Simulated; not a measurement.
## C$_{216}$: single-point calculation (part 1 of 2)

C$_{216}$ (Fd-3m, 216 atoms in the cell), computed with DFT, r2SCAN, PAW, plane waves.

The structure was built on a prototype by a generator.

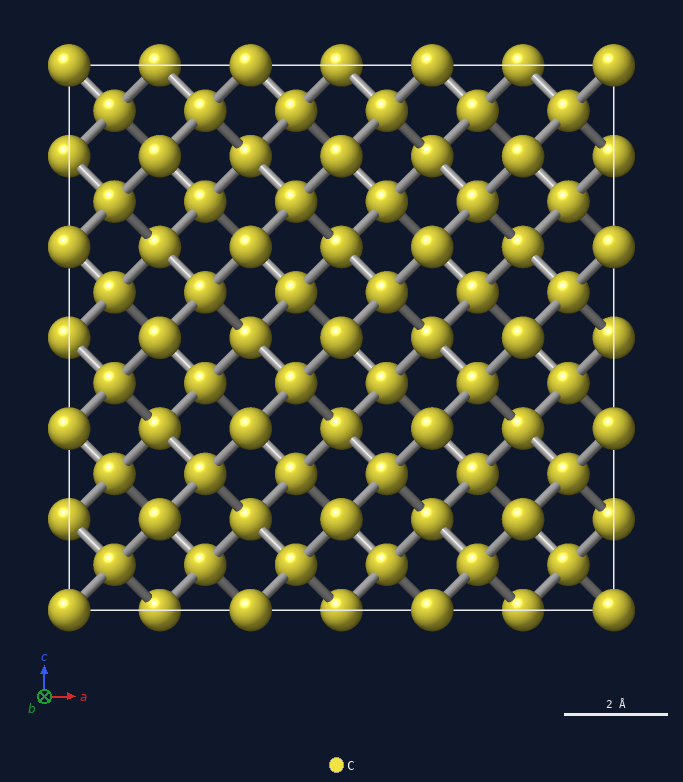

**Figure 1.** The structure as given in the input (ball-and-stick view of the cell of the calculation, along the b axis).

**Summary**

- outcome: converged
- space group (tolerance 0.01 Å): Fd-3m (227)
- electrons treated: 864
- free energy: −54334.0931 eV
- Fermi energy: 15.686 eV
- largest force (length of the vector): under 0.001 eV/Å
- hardware: 7 CPU threads, shared host
- wall time: 47 s (CPU time 5.1 min)
- peak memory: 7.1 GiB

**Remarks**

The program warns: the structure was made exactly symmetric. The k-point mesh may be coarse for a cell of this size, so the results may not be converged.

**Input**
```yaml
crystal:
  lattice:
    - [10.661409, 0.000000, 0.000000]
    - [0.000000, 10.661409, 0.000000]
    - [0.000000, 0.000000, 10.661409]
  atoms:
    - { symbol: C, position: [0.000000, 0.000000, 0.000000] }
    - { symbol: C, position: [0.000000, 0.000000, 0.333333] }
    - { symbol: C, position: [0.000000, 0.000000, 0.666667] }
    - { symbol: C, position: [0.000000, 0.333333, 0.000000] }
    - { symbol: C, position: [0.000000, 0.333333, 0.333333] }
    - { symbol: C, position: [0.000000, 0.333333, 0.666667] }
    - { symbol: C, position: [0.000000, 0.666667, 0.000000] }
    - { symbol: C, position: [0.000000, 0.666667, 0.333333] }
    - { symbol: C, position: [0.000000, 0.666667, 0.666667] }
    - { symbol: C, position: [0.333333, 0.000000, 0.000000] }
    - { symbol: C, position: [0.333333, 0.000000, 0.333333] }
    - { symbol: C, position: [0.333333, 0.000000, 0.666667] }
    - { symbol: C, position: [0.333333, 0.333333, 0.000000] }
    - { symbol: C, position: [0.333333, 0.333333, 0.333333] }
    - { symbol: C, position: [0.333333, 0.333333, 0.666667] }
    - { symbol: C, position: [0.333333, 0.666667, 0.000000] }
    - { symbol: C, position: [0.333333, 0.666667, 0.333333] }
    - { symbol: C, position: [0.333333, 0.666667, 0.666667] }
    - { symbol: C, position: [0.666667, 0.000000, 0.000000] }
    - { symbol: C, position: [0.666667, 0.000000, 0.333333] }
    - { symbol: C, position: [0.666667, 0.000000, 0.666667] }
    - { symbol: C, position: [0.666667, 0.333333, 0.000000] }
    - { symbol: C, position: [0.666667, 0.333333, 0.333333] }
    - { symbol: C, position: [0.666667, 0.333333, 0.666667] }
    - { symbol: C, position: [0.666667, 0.666667, 0.000000] }
    - { symbol: C, position: [0.666667, 0.666667, 0.333333] }
    - { symbol: C, position: [0.666667, 0.666667, 0.666667] }
    - { symbol: C, position: [0.083333, 0.083333, 0.083333] }
    - { symbol: C, position: [0.083333, 0.083333, 0.416667] }
    - { symbol: C, position: [0.083333, 0.083333, 0.750000] }
    - { symbol: C, position: [0.083333, 0.416667, 0.083333] }
    - { symbol: C, position: [0.083333, 0.416667, 0.416667] }
    - { symbol: C, position: [0.083333, 0.416667, 0.750000] }
    - { symbol: C, position: [0.083333, 0.750000, 0.083333] }
    - { symbol: C, position: [0.083333, 0.750000, 0.416667] }
    - { symbol: C, position: [0.083333, 0.750000, 0.750000] }
    - { symbol: C, position: [0.416667, 0.083333, 0.083333] }
    - { symbol: C, position: [0.416667, 0.083333, 0.416667] }
    - { symbol: C, position: [0.416667, 0.083333, 0.750000] }
    - { symbol: C, position: [0.416667, 0.416667, 0.083333] }
    - { symbol: C, position: [0.416667, 0.416667, 0.416667] }
    - { symbol: C, position: [0.416667, 0.416667, 0.750000] }
    - { symbol: C, position: [0.416667, 0.750000, 0.083333] }
    - { symbol: C, position: [0.416667, 0.750000, 0.416667] }
    - { symbol: C, position: [0.416667, 0.750000, 0.750000] }
    - { symbol: C, position: [0.750000, 0.083333, 0.083333] }
    - { symbol: C, position: [0.750000, 0.083333, 0.416667] }
    - { symbol: C, position: [0.750000, 0.083333, 0.750000] }
    - { symbol: C, position: [0.750000, 0.416667, 0.083333] }
    - { symbol: C, position: [0.750000, 0.416667, 0.416667] }
    - { symbol: C, position: [0.750000, 0.416667, 0.750000] }
    - { symbol: C, position: [0.750000, 0.750000, 0.083333] }
    - { symbol: C, position: [0.750000, 0.750000, 0.416667] }
    - { symbol: C, position: [0.750000, 0.750000, 0.750000] }
    - { symbol: C, position: [0.166667, 0.166667, 0.000000] }
    - { symbol: C, position: [0.166667, 0.166667, 0.333333] }
    - { symbol: C, position: [0.166667, 0.166667, 0.666667] }
    - { symbol: C, position: [0.166667, 0.500000, 0.000000] }
    - { symbol: C, position: [0.166667, 0.500000, 0.333333] }
    - { symbol: C, position: [0.166667, 0.500000, 0.666667] }
    - { symbol: C, position: [0.166667, 0.833333, 0.000000] }
    - { symbol: C, position: [0.166667, 0.833333, 0.333333] }
    - { symbol: C, position: [0.166667, 0.833333, 0.666667] }
    - { symbol: C, position: [0.500000, 0.166667, 0.000000] }
    - { symbol: C, position: [0.500000, 0.166667, 0.333333] }
    - { symbol: C, position: [0.500000, 0.166667, 0.666667] }
    - { symbol: C, position: [0.500000, 0.500000, 0.000000] }
    - { symbol: C, position: [0.500000, 0.500000, 0.333333] }
    - { symbol: C, position: [0.500000, 0.500000, 0.666667] }
    - { symbol: C, position: [0.500000, 0.833333, 0.000000] }
    - { symbol: C, position: [0.500000, 0.833333, 0.333333] }
    - { symbol: C, position: [0.500000, 0.833333, 0.666667] }
    - { symbol: C, position: [0.833333, 0.166667, 0.000000] }
    - { symbol: C, position: [0.833333, 0.166667, 0.333333] }
    - { symbol: C, position: [0.833333, 0.166667, 0.666667] }
    - { symbol: C, position: [0.833333, 0.500000, 0.000000] }
    - { symbol: C, position: [0.833333, 0.500000, 0.333333] }
    - { symbol: C, position: [0.833333, 0.500000, 0.666667] }
    - { symbol: C, position: [0.833333, 0.833333, 0.000000] }
    - { symbol: C, position: [0.833333, 0.833333, 0.333333] }
    - { symbol: C, position: [0.833333, 0.833333, 0.666667] }
    - { symbol: C, position: [0.250000, 0.250000, 0.083333] }
    - { symbol: C, position: [0.250000, 0.250000, 0.416667] }
    - { symbol: C, position: [0.250000, 0.250000, 0.750000] }
    - { symbol: C, position: [0.250000, 0.583333, 0.083333] }
    - { symbol: C, position: [0.250000, 0.583333, 0.416667] }
    - { symbol: C, position: [0.250000, 0.583333, 0.750000] }
    - { symbol: C, position: [0.250000, 0.916667, 0.083333] }
    - { symbol: C, position: [0.250000, 0.916667, 0.416667] }
    - { symbol: C, position: [0.250000, 0.916667, 0.750000] }
    - { symbol: C, position: [0.583333, 0.250000, 0.083333] }
    - { symbol: C, position: [0.583333, 0.250000, 0.416667] }
    - { symbol: C, position: [0.583333, 0.250000, 0.750000] }
    - { symbol: C, position: [0.583333, 0.583333, 0.083333] }
    - { symbol: C, position: [0.583333, 0.583333, 0.416667] }
    - { symbol: C, position: [0.583333, 0.583333, 0.750000] }
    - { symbol: C, position: [0.583333, 0.916667, 0.083333] }
    - { symbol: C, position: [0.583333, 0.916667, 0.416667] }
    - { symbol: C, position: [0.583333, 0.916667, 0.750000] }
    - { symbol: C, position: [0.916667, 0.250000, 0.083333] }
    - { symbol: C, position: [0.916667, 0.250000, 0.416667] }
    - { symbol: C, position: [0.916667, 0.250000, 0.750000] }
    - { symbol: C, position: [0.916667, 0.583333, 0.083333] }
    - { symbol: C, position: [0.916667, 0.583333, 0.416667] }
    - { symbol: C, position: [0.916667, 0.583333, 0.750000] }
    - { symbol: C, position: [0.916667, 0.916667, 0.083333] }
    - { symbol: C, position: [0.916667, 0.916667, 0.416667] }
    - { symbol: C, position: [0.916667, 0.916667, 0.750000] }
    - { symbol: C, position: [0.166667, 0.000000, 0.166667] }
    - { symbol: C, position: [0.166667, 0.000000, 0.500000] }
    - { symbol: C, position: [0.166667, 0.000000, 0.833333] }
    - { symbol: C, position: [0.166667, 0.333333, 0.166667] }
    - { symbol: C, position: [0.166667, 0.333333, 0.500000] }
    - { symbol: C, position: [0.166667, 0.333333, 0.833333] }
    - { symbol: C, position: [0.166667, 0.666667, 0.166667] }
    - { symbol: C, position: [0.166667, 0.666667, 0.500000] }
    - { symbol: C, position: [0.166667, 0.666667, 0.833333] }
    - { symbol: C, position: [0.500000, 0.000000, 0.166667] }
    - { symbol: C, position: [0.500000, 0.000000, 0.500000] }
    - { symbol: C, position: [0.500000, 0.000000, 0.833333] }
    - { symbol: C, position: [0.500000, 0.333333, 0.166667] }
    - { symbol: C, position: [0.500000, 0.333333, 0.500000] }
    - { symbol: C, position: [0.500000, 0.333333, 0.833333] }
    - { symbol: C, position: [0.500000, 0.666667, 0.166667] }
    - { symbol: C, position: [0.500000, 0.666667, 0.500000] }
    - { symbol: C, position: [0.500000, 0.666667, 0.833333] }
    - { symbol: C, position: [0.833333, 0.000000, 0.166667] }
    - { symbol: C, position: [0.833333, 0.000000, 0.500000] }
    - { symbol: C, position: [0.833333, 0.000000, 0.833333] }
    - { symbol: C, position: [0.833333, 0.333333, 0.166667] }
    - { symbol: C, position: [0.833333, 0.333333, 0.500000] }
    - { symbol: C, position: [0.833333, 0.333333, 0.833333] }
    - { symbol: C, position: [0.833333, 0.666667, 0.166667] }
    - { symbol: C, position: [0.833333, 0.666667, 0.500000] }
    - { symbol: C, position: [0.833333, 0.666667, 0.833333] }
    - { symbol: C, position: [0.250000, 0.083333, 0.250000] }
    - { symbol: C, position: [0.250000, 0.083333, 0.583333] }
    - { symbol: C, position: [0.250000, 0.083333, 0.916667] }
    - { symbol: C, position: [0.250000, 0.416667, 0.250000] }
    - { symbol: C, position: [0.250000, 0.416667, 0.583333] }
    - { symbol: C, position: [0.250000, 0.416667, 0.916667] }
    - { symbol: C, position: [0.250000, 0.750000, 0.250000] }
    - { symbol: C, position: [0.250000, 0.750000, 0.583333] }
    - { symbol: C, position: [0.250000, 0.750000, 0.916667] }
    - { symbol: C, position: [0.583333, 0.083333, 0.250000] }
    - { symbol: C, position: [0.583333, 0.083333, 0.583333] }
    - { symbol: C, position: [0.583333, 0.083333, 0.916667] }
    - { symbol: C, position: [0.583333, 0.416667, 0.250000] }
    - { symbol: C, position: [0.583333, 0.416667, 0.583333] }
    - { symbol: C, position: [0.583333, 0.416667, 0.916667] }
    - { symbol: C, position: [0.583333, 0.750000, 0.250000] }
    - { symbol: C, position: [0.583333, 0.750000, 0.583333] }
    - { symbol: C, position: [0.583333, 0.750000, 0.916667] }
    - { symbol: C, position: [0.916667, 0.083333, 0.250000] }
    - { symbol: C, position: [0.916667, 0.083333, 0.583333] }
    - { symbol: C, position: [0.916667, 0.083333, 0.916667] }
    - { symbol: C, position: [0.916667, 0.416667, 0.250000] }
    - { symbol: C, position: [0.916667, 0.416667, 0.583333] }
    - { symbol: C, position: [0.916667, 0.416667, 0.916667] }
    - { symbol: C, position: [0.916667, 0.750000, 0.250000] }
    - { symbol: C, position: [0.916667, 0.750000, 0.583333] }
    - { symbol: C, position: [0.916667, 0.750000, 0.916667] }
    - { symbol: C, position: [0.000000, 0.166667, 0.166667] }
    - { symbol: C, position: [0.000000, 0.166667, 0.500000] }
    - { symbol: C, position: [0.000000, 0.166667, 0.833333] }
    - { symbol: C, position: [0.000000, 0.500000, 0.166667] }
    - { symbol: C, position: [0.000000, 0.500000, 0.500000] }
    - { symbol: C, position: [0.000000, 0.500000, 0.833333] }
    - { symbol: C, position: [0.000000, 0.833333, 0.166667] }
    - { symbol: C, position: [0.000000, 0.833333, 0.500000] }
    - { symbol: C, position: [0.000000, 0.833333, 0.833333] }
    - { symbol: C, position: [0.333333, 0.166667, 0.166667] }
    - { symbol: C, position: [0.333333, 0.166667, 0.500000] }
    - { symbol: C, position: [0.333333, 0.166667, 0.833333] }
    - { symbol: C, position: [0.333333, 0.500000, 0.166667] }
    - { symbol: C, position: [0.333333, 0.500000, 0.500000] }
    - { symbol: C, position: [0.333333, 0.500000, 0.833333] }
    - { symbol: C, position: [0.333333, 0.833333, 0.166667] }
    - { symbol: C, position: [0.333333, 0.833333, 0.500000] }
    - { symbol: C, position: [0.333333, 0.833333, 0.833333] }
    - { symbol: C, position: [0.666667, 0.166667, 0.166667] }
    - { symbol: C, position: [0.666667, 0.166667, 0.500000] }
    - { symbol: C, position: [0.666667, 0.166667, 0.833333] }
    - { symbol: C, position: [0.666667, 0.500000, 0.166667] }
    - { symbol: C, position: [0.666667, 0.500000, 0.500000] }
    - { symbol: C, position: [0.666667, 0.500000, 0.833333] }
    - { symbol: C, position: [0.666667, 0.833333, 0.166667] }
    - { symbol: C, position: [0.666667, 0.833333, 0.500000] }
    - { symbol: C, position: [0.666667, 0.833333, 0.833333] }
    - { symbol: C, position: [0.083333, 0.250000, 0.250000] }
    - { symbol: C, position: [0.083333, 0.250000, 0.583333] }
    - { symbol: C, position: [0.083333, 0.250000, 0.916667] }
    - { symbol: C, position: [0.083333, 0.583333, 0.250000] }
    - { symbol: C, position: [0.083333, 0.583333, 0.583333] }
    - { symbol: C, position: [0.083333, 0.583333, 0.916667] }
    - { symbol: C, position: [0.083333, 0.916667, 0.250000] }
    - { symbol: C, position: [0.083333, 0.916667, 0.583333] }
    - { symbol: C, position: [0.083333, 0.916667, 0.916667] }
    - { symbol: C, position: [0.416667, 0.250000, 0.250000] }
    - { symbol: C, position: [0.416667, 0.250000, 0.583333] }
    - { symbol: C, position: [0.416667, 0.250000, 0.916667] }
    - { symbol: C, position: [0.416667, 0.583333, 0.250000] }
    - { symbol: C, position: [0.416667, 0.583333, 0.583333] }
    - { symbol: C, position: [0.416667, 0.583333, 0.916667] }
    - { symbol: C, position: [0.416667, 0.916667, 0.250000] }
    - { symbol: C, position: [0.416667, 0.916667, 0.583333] }
    - { symbol: C, position: [0.416667, 0.916667, 0.916667] }
    - { symbol: C, position: [0.750000, 0.250000, 0.250000] }
    - { symbol: C, position: [0.750000, 0.250000, 0.583333] }
    - { symbol: C, position: [0.750000, 0.250000, 0.916667] }
    - { symbol: C, position: [0.750000, 0.583333, 0.250000] }
    - { symbol: C, position: [0.750000, 0.583333, 0.583333] }
    - { symbol: C, position: [0.750000, 0.583333, 0.916667] }
    - { symbol: C, position: [0.750000, 0.916667, 0.250000] }
    - { symbol: C, position: [0.750000, 0.916667, 0.583333] }
    - { symbol: C, position: [0.750000, 0.916667, 0.916667] }
kpoints:
  mp_grid: { grid: [1, 1, 1] }
hamiltonian:
  xc: r2scan
scf:
  occupations: { method: fermi_dirac, width: 0.01 }
output:
  forces: true
  eigenvalues: true
  populations: true
  eigenstates: { kpoints: [[0, 0, 0]], e_range: [-6.0, 6.0], localisation: true }
```

**The program's output**
```
Pseudopotentials: kind: paw
Functional definition: r2SCAN
  parameter k0 = 0.174
  parameter k1 = 0.065
  parameter a1 = 4.9479
  exchange = r2scan_x(k0 = k0, k1 = k1, a1 = a1)
  correlation = r2scan_c
Crystal: 216 atoms, lattice volume = 1211.836 Å³
Basis set: ecut = 500 eV, 30839 PW (Γ), exchange–correlation on 320×320×320 points (64 copies of the dense FFT grid, shifted against one another)
Bands: 648, of which v1, the nominal top of the filled ones, is band 432 counted from 1 (431 counted from 0)
Symmetry: 5184 space group operations
Space group: Fd-3m (ITA 227), of the structure as read, at distance tolerance 1.1e-4 Å
k-points: 1
Non-local potential: C, projectors of the file, l = 0: 2, l = 1: 2, l = 2: 1
PAW form: soft (Blöchl's): semilocal exchange-correlation on the pseudo side does not see the compensation charge
PAW frozen core: C, regenerated for the run's functional (the file was generated under x = pbe(κ = 0.804, μ = 0.2195149727645171), c = pbe(β = 0.06672455060314922))
PAW one-centre angular grid: C, 302 points (default); XC on 239 of its mesh's 2573 points in the sphere
Initial density: superposition of atomic densities (neutral atoms: chi_scale 0, normalization atom), corrected by the library's trained network
Initial wavefunctions: pseudopotential atomic-orbital guess
Functional: x = r2scan, c = r2scan; τ floored in thin density (d = 2e-4 eV/Å³)
SCF iter   1: F=—  HF=-54327.889660 eV  |F-HF|=—  |Δ(HF+E_count)|=         —  Δρ=8.89e-3  dr2=2.54e-1  dr2_τ=4.28e1  ethr=1.77e-3  ⟨swp⟩=5.0  Hψ=2666  notcnv=0  defer=129
preconditioner: auto → Resta (q_TF=auto, 2.579 Å⁻¹)  ε∞=4.0  [insulator: Δε(μ)=4.341 eV  Ē_g=18.129 eV  σ=0.010 eV  W_gap=1.00  n_scr=364 (ndim 8)  ℏωp=31.4 eV  f_vac=0.000  D(μ)=0.00/eV (n_scr^D=0)  ε∞_Penn≈4.0]
SCF iter   2: F=—  HF=-54334.090285 eV  |F-HF|=—  |Δ(HF+E_count)|=    6.20e0  Δρ=6.18e-3  dr2=1.29e-1  dr2_τ=7.20e-3  ethr=2.94e-5  ⟨swp⟩=3.0  Hψ=1190  notcnv=0  defer=210
SCF iter   3: F=—  HF=-54334.089085 eV  |F-HF|=—  |Δ(HF+E_count)|=   1.20e-3  Δρ=1.89e-3  dr2=1.36e-2  dr2_τ=3.10e-3  ethr=1.49e-5  ⟨swp⟩=2.0  Hψ=709  notcnv=0  defer=210
SCF iter   4: F=—  HF=-54334.092792 eV  |F-HF|=—  |Δ(HF+E_count)|=   3.71e-3  Δρ=4.58e-4  dr2=8.77e-4  dr2_τ=4.37e-5  ethr=1.58e-6  ⟨swp⟩=2.0  Hψ=869  notcnv=0  defer=210
SCF iter   5: F=—  HF=-54334.092829 eV  |F-HF|=—  |Δ(HF+E_count)|=   3.66e-5  Δρ=3.67e-5  dr2=8.56e-6  dr2_τ=5.28e-7  ethr=1.01e-7  ⟨swp⟩=2.0  Hψ=664  notcnv=0  defer=210
SCF iter   6: F=—  HF=-54334.093085 eV  |F-HF|=—  |Δ(HF+E_count)|=   2.56e-4  Δρ=8.80e-6  dr2=3.09e-7  dr2_τ=7.50e-8  ethr=9.91e-10  ⟨swp⟩=2.0  Hψ=870  notcnv=0  defer=210
SCF iter   7: F=-54334.093085 eV  HF=-54334.093085 eV  |F-HF|=2.54e-8  |Δ(HF+E_count)|=   2.01e-7  Δρ=3.29e-6  dr2=3.90e-8  dr2_τ=6.40e-9  ethr=1.16e-11  ⟨swp⟩=15.0  Hψ=3820  notcnv=0
SCF 1 converged in 7 iterations: F = -54334.093085 eV  dr2 = 3.90e-8
  greatest PAW one-centre occupation: 0.659 electrons in one spin orbital (limit 2), on the C atom at site 215 (counted from 0), in its partial waves of l = 0
NSCF: frozen V_eff on 1 k-points
SCF converged after 7 iterations
Free energy (F): -54334.093085 eV
Harris-Foulkes:  -54334.093085 eV  (|F-HF|=2.54e-8)
Internal energy: -54334.093085 eV  (E = F + TS)
E sigma→0 (E₀):  -54334.093085 eV
Fermi energy:    15.686269 eV
--- Per-component energies (eV) ---
  E_band       = 3385.606965
  E_kinetic    = 19980.297412
  E_local      = -13009.722314  (includes V_loc(G=0)·N_el)
  E_nonlocal   = 5685.835319
  E_hartree    = 2869.691261
  E_xc         = -10374.690730
  E_vxc        = -14337.165954  (∫ρ·V_xc dr)
  E_paw        = -21763.523771  (= ΣΔE_a)
  E_vpaw       = -1429.410207  (= ΣTr[D̂ρ^β])
  E_aug_tail   = 0.000927  (compensation charges beyond the density's cutoff)
  E_vtau       = 756.386783  (kinetic-family band-sum trace: ∫τ·v_τ [+ j·A + Jᵃ·Aᵃ] dr)
  E_ewald      = -37716.630063
  E_core_change = -5.351127  (= ΣΔE_core)
  E_smearing   = -0.000000  (= −TS)
  E_closure    = 0.000000  (closes the sum)
  Σ components = -54334.093085   (vs F -54334.093085, Δ=0.00e0)
```
